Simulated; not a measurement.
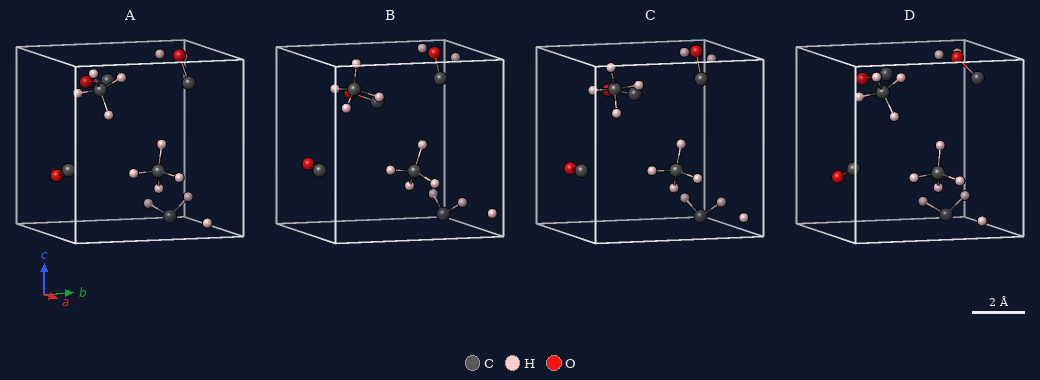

4 geometries from one relaxation of an amorphous cell of composition H4C2O, in shuffled order. The picture is a ball-and-stick view of the cell of the calculation, seen slightly off an axis.

The cell holds 3 CH4 + 3 CO. The run prepares the start of a later molecular dynamics calculation, from a guessed geometry.

Level of theory: DFT PBE-D3(BJ), scalar-relativistic, plane waves, PAW. Set-up: plane-wave cutoff 420 eV; k-point mesh 1 × 1 × 1; occupations fermi dirac; smearing width 0.05 eV; no spin polarisation; atoms relaxed in a fixed cell; force threshold 0.3 eV/Å; at most 15 steps.

### Order the frames from highest to lowest energy.

D, A, C, B. They are steps 0, 3, 9, 14, at +55.7 meV per atom, +17.5 meV per atom, +4.1 meV per atom relative to the last. Over 11 accepted moves (14 points after the start) the energy falls by 55.7 meV per atom. The largest force component goes from 2.4 to 0.098 eV/Å. The line search rejected the trial step at point 6 of the run, counted from 0. 2 steps only repeated the SCF at the same geometry. The forces were under the threshold at step 9 (counted from 0), but the run went on from there. The atom that moves furthest is an H atom (1.24 Å roughly along [0 3 1]). By element the largest moves are H 1.24 Å, C 1.17 Å, O 1.07 Å. The cell doesn't change. Some distances before and after: C–O 1.150 → 1.135 Å, C–H 1.090 → 1.095 Å.

Limits of the set-up: the periodic images lie only 6.9 Å apart, so the values are limited by the cell's size.

Time and hardware: the PBE-D3(BJ) relaxation behind this (21 atoms in its input) needed 25 s of wall time on one thread of Arm Neoverse V1, with a peak memory of 0.36 GiB. The command was `dft run input.yaml --threads 1 --pin off --max-ram 3072MiB --backend cpu --events-out ev --progress --plain --runs-dir out`. The host was shared, and the program was a development build.
